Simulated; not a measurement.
## Mending a single-point calculation on Ir

System: Ir (1 atom in the cell).
Method of run 1: DFT, PBE, plane waves, PAW.

Text and figures count atoms from 1; the logs count them from 0 in places.

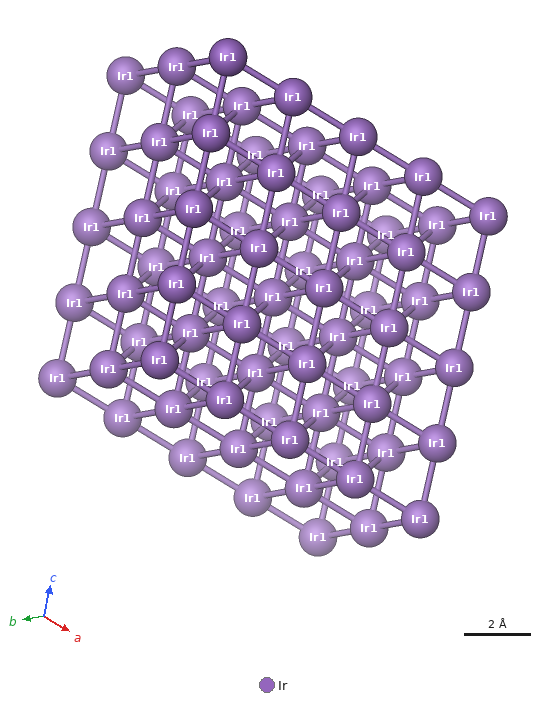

**Figure 1.** The input geometry (ball-and-stick view of the cell of the calculation, repeated 4 × 2 × 4, seen at an oblique angle; atoms are numbered from 1 in the order of the input). An atom can appear more than once, as a periodic image. Near neighbours in the periodic cell (some may lie outside the picture): Ir has 8 Ir at 2.37 Å.

Input, run 1:
```yaml
crystal:
  lattice:
    - [-1.3675845679, 1.3675845679, 1.3675845679]
    - [1.3675845679, -1.3675845679, 1.3675845679]
    - [1.3675845679, 1.3675845679, -1.3675845679]
  atoms:
    - { symbol: Xx, position: [0.0, 0.0, 0.0] }
kpoints:
  mp_grid: { grid: [17, 17, 17] }
scf:
  occupations: { method: fermi_dirac, width: 0.05 }
  max_iter: 60
hamiltonian:
  xc: pbe
  pseudopotentials: { kind: paw }
output:
  forces: true
  stress: true
  eigenvalues: true
  populations: true
```

Command:
```bash
dft run input.yaml --threads 1 --pin off --max-ram 2048MiB --backend cpu --events-out ev --progress --plain --runs-dir out
```

Hardware: 1 thread of Arm Neoverse V1, 112 GiB of memory available, shared host.

Output (run 1):
```
Error: YAML parse error: error: line 7 column 17: `Xx` is not an element symbol (H … Og, case-exact)
 --> <input>:7:17
  |
5 |     - [1.3675845679, 1.3675845679, -1.3675845679]
6 |   atoms:
7 |     - { symbol: Xx, position: [0.0, 0.0, 0.0] }
  |                 ^ `Xx` is not an element symbol (H … Og, case-exact)
8 | kpoints:
9 |   mp_grid: { grid: [17, 17, 17] }
  |
```

Diagnose this run and give a change of the input that cures it.

Answer. A setting was made wrong on purpose: an unknown element (`crystal.atoms[0].symbol`). The program refused the input: “YAML parse error: error: line 7 column 17: `Xx` is not an element symbol (H … Og, case-exact) --> <input>:7:17 | 5 | - [1.3675845679, 1.3675845679, -1.3675845679] 6 | atoms: 7 | - { symbol: Xx, position: [0.0, 0.0, 0.0] } | ^ `Xx` is not an element symbol (H … Og, case-exact) 8 | kpoints: 9 | mp_grid: { grid: [17, 17, 17] } |”

A run of the same system that converges differs from this input as follows (lines with − go, lines with + come):
```diff
-    - { symbol: Xx, position: [0.0, 0.0, 0.0] }
+    - { symbol: Ir, position: [0.0, 0.0, 0.0] }
-  max_iter: 60
```

Output, shortened to warnings, some set-up lines, iterations and results (run 2):
```
Basis set: ecut = 420 eV, 201 PW (Γ), exchange–correlation on 32×32×32 points (8 copies of the dense FFT grid, shifted against one another)
Symmetry: 48 space group operations
k-points: 165 of 4913
Initial density: superposition of atomic densities (neutral atoms: chi_scale 0, normalization atom), corrected by the library's trained network
[...]
SCF iter   1: F=—  HF=-11931.536929 eV  |F-HF|=—  |Δ(HF+E_count)|=         —  Δρ=9.23e-3  dr2=4.31e-3  ethr=1.77e-3  ⟨swp⟩=5.8  Hψ=11401  notcnv=0
SCF iter   2: F=—  HF=-11931.532238 eV  |F-HF|=—  |Δ(HF+E_count)|=   4.69e-3  Δρ=3.68e-3  dr2=2.92e-4  ethr=2.54e-5  ⟨swp⟩=2.7  Hψ=4482  notcnv=0
SCF iter   3: F=—  HF=-11931.530994 eV  |F-HF|=—  |Δ(HF+E_count)|=   1.24e-3  Δρ=1.38e-3  dr2=3.68e-5  ethr=1.71e-6  ⟨swp⟩=1.9  Hψ=2809  notcnv=0
SCF iter   4: F=—  HF=-11931.530868 eV  |F-HF|=—  |Δ(HF+E_count)|=   1.26e-4  Δρ=3.86e-5  dr2=5.28e-8  ethr=5.88e-10  ⟨swp⟩=5.2  Hψ=11564  notcnv=0
SCF iter   5: F=-11931.530868 eV  HF=-11931.530868 eV  |F-HF|=2.41e-9  |Δ(HF+E_count)|=   3.51e-8  Δρ=4.43e-6  dr2=1.54e-9  ethr=3.10e-10  ⟨swp⟩=2.2  Hψ=3366  notcnv=0
SCF iter   6: F=-11931.530868 eV  HF=-11931.530868 eV  |F-HF|=9.09e-12  |Δ(HF+E_count)|=   1.77e-9  Δρ=2.54e-7  dr2=2.80e-12  ethr=9.04e-12  ⟨swp⟩=1.7  Hψ=6366  notcnv=0
SCF 1 converged in 6 iterations: F = -11931.530868 eV  dr2 = 2.80e-12
SCF converged after 6 iterations
Free energy (F): -11931.530868 eV
Harris-Foulkes:  -11931.530868 eV  (|F-HF|=9.09e-12)
Internal energy: -11931.517982 eV  (E = F + TS)
E sigma→0 (E₀):  -11931.524425 eV
Entropy (-TS):   -0.012886 eV (-12.886 meV/atom)
Fermi energy:    37.725426 eV
--- Per-component energies (eV) ---
  E_band       = 98.574254
  E_kinetic    = 648.167455
  E_local      = -691.926316  (includes V_loc(G=0)·N_el)
  E_nonlocal   = 77.258840
  E_hartree    = 305.616485
  E_xc         = -275.052028
  E_vxc        = -309.635765  (∫ρ·V_xc dr)
  E_paw        = -9227.077071  (= ΣΔE_a)
  E_vpaw       = -236.522930  (= ΣTr[D̂ρ^β])
  E_aug_tail   = 0.000055  (compensation charges beyond the density's cutoff)
  E_ewald      = -2768.505403
  E_smearing   = -0.012886  (= −TS)
  E_closure    = 0.000000  (closes the sum)
  Σ components = -11931.530868   (vs F -11931.530868, Δ=0.00e0)
--- Forces (eV/Å), atoms counted from 1 ---
  atom   1  Ir     0.00000000     0.00000000     0.00000000
  max |Σ_I F_I| component: 2.05e-32 eV/Å
--- Stress (GPa, compression-positive) ---
      303.271764       0.000000       0.000000
       -0.000000     303.271764       0.000000
        0.000000       0.000000     303.271764
  P = ⅓ Tr σ = 303.2718 GPa (3032.718 kbar)
--- Löwdin populations: 1 site ---
  site symbol       q [e]
     0     Ir     16.8277
  spilling = 0.010134 (of n_electrons = 17.000000)
```

The two runs side by side:

| quantity | run 1 | run 2 |
| --- | --- | --- |
| outcome | refused | converged |
| free energy per atom (eV) | – | −11931.5309 |
| pressure (GPa) | – | 303.27 |
| volume per atom (Å³) | – | 10.23 |
| largest force (eV/Å) | – | 0.000 |
| SCF iterations | – | 6 |
| irreducible k-points | – | 165 |
| plane waves at Γ | – | 201 |

Notes on run 2: Spin–orbit coupling is left out, which matters for Ir. The cell is under a pressure of 303 GPa at this level, so it is not at its equilibrium volume.
